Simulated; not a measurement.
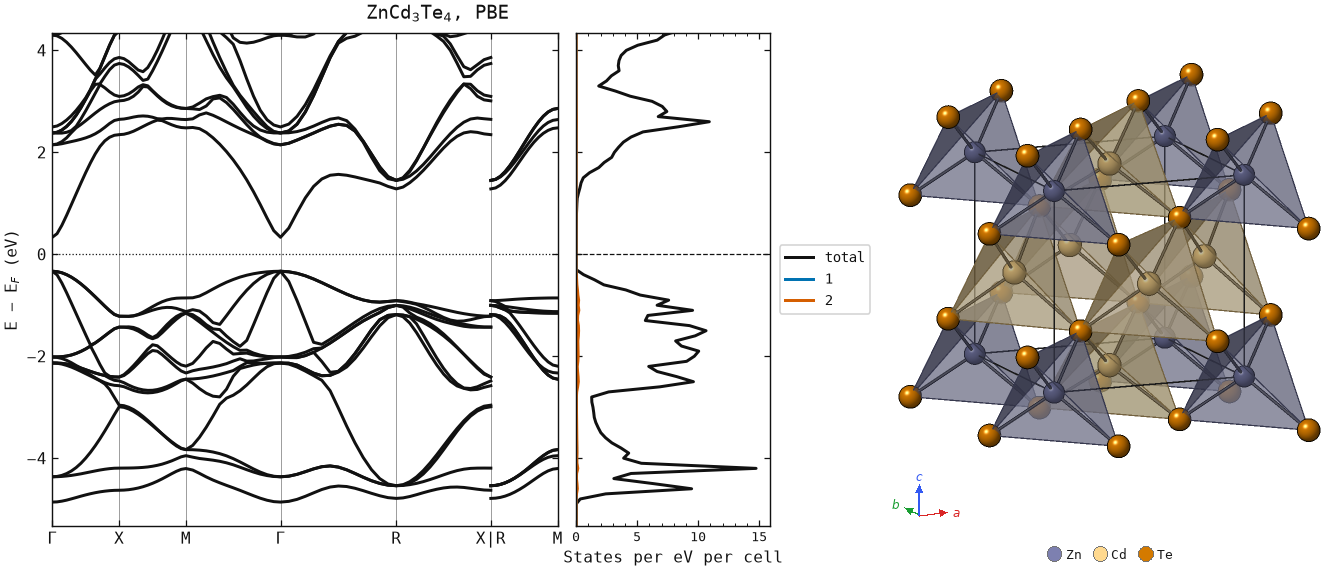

Band structure and density of states, beside the structure. Energies are counted from the Fermi level. The partial curves are projected on Löwdin-orthogonalised atomic shells; they sum to less than the total at higher energies, where shells without a projector contribute.

Calculation on ZnCd3Te4, space group P-43m (No. 215), 8 atoms in the cell; a = 6.51 Å, b = 6.51 Å, c = 6.51 Å, α = 90.00°, β = 90.00°, γ = 90.00°.

Level of theory: DFT PBE, scalar-relativistic, plane waves, PAW, no spin polarisation, 4×4×4 k mesh, 420 eV cutoff.

Assign each number in the legend. The candidates: Cd 4d, Zn 3d.

1 is Zn 3d; 2 is Cd 4d.

Read off the fundamental gap and say whether it is direct.

The material is gapped. The gap along this path is 0.67 eV and direct: both edges lie at Γ.

The structure is an invented one, so it need not be a known or stable phase. Spin-orbit coupling is left out, which matters for Te.

Timing: the PBE single point behind this (8 atoms in its input) took 3.8 min (wall time) on one thread of Intel Xeon at 2.7 GHz, with a peak memory of 1.3 GiB. The host was shared, and the program was a development build.
